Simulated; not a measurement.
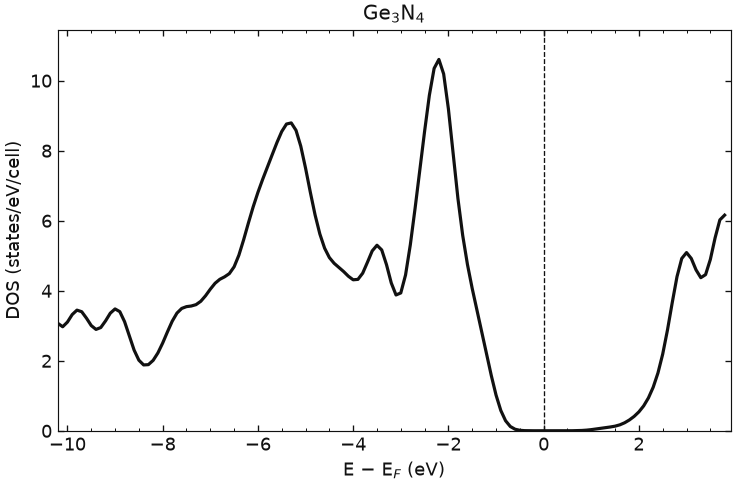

Density of states of Ge3N4, space group P6_3/m (No. 176), 14 atoms in the cell, relaxed with r2SCAN (a = 8.044 Å, c = 3.080 Å (hexagonal axes)). PBE, built-in PAW set, no spin polarisation, no spin-orbit coupling, 6×6×8 k mesh, 420 eV cutoff. Energies are counted from the Fermi level. The DOS curve is built from the levels of the k mesh with Gaussians 0.55 eV wide, which also blur the band edges; ripples of that width can come from the mesh.

There is a gap; over the k points computed it is 2.19 eV (direct to within 0.02 eV). Within the window shown, the tallest peak of the filled states lies 1.1 eV under the valence-band top, at about 11 states per eV and cell.

LDA, GGA and most meta-GGA functionals understate gaps. The cell is at 6 GPa in this functional. The cell was built by a generator and needn't be a form met in nature.

Run time: the PBE band structure behind this (14 atoms in its input) needed 4.5 s of wall time on one NVIDIA H100 GPU, with 2 threads of AMD EPYC 7R13 (Zen 3). The host was shared with other jobs. The program was a development build.
